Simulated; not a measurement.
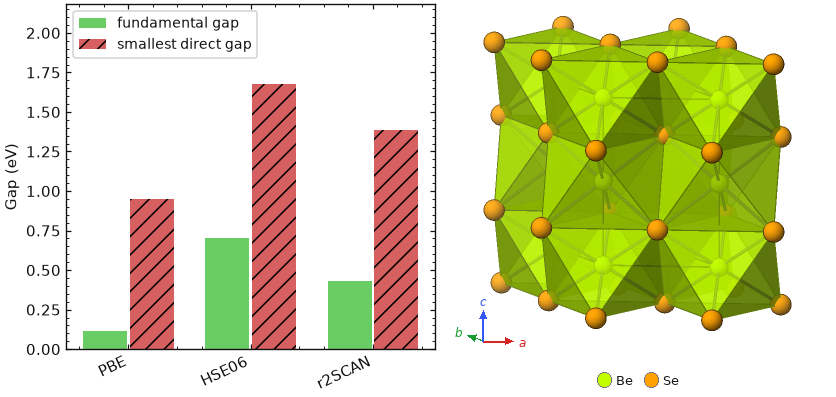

Gaps of BeSe, space group P6_3/mmc (No. 194), 4 atoms in the cell, NiAs type, epitaxial (xy) strain +5.6%, at several levels of theory on one cell (plane waves and PAW; edges over the mesh and the special points).

### How does the gap depend on the level, and does its kind change?

In rising order: PBE 0.12 eV, r2SCAN 0.43 eV and HSE06 0.71 eV. It is indirect at every level.

Wall times with 4 atoms in the input: PBE single point, 2.2 s; r2SCAN single point, 4.8 s; HSE06 single point, 52 s. They ran on 4 threads (processor not recorded). This isn't a like-for-like benchmark. The program was a development build.
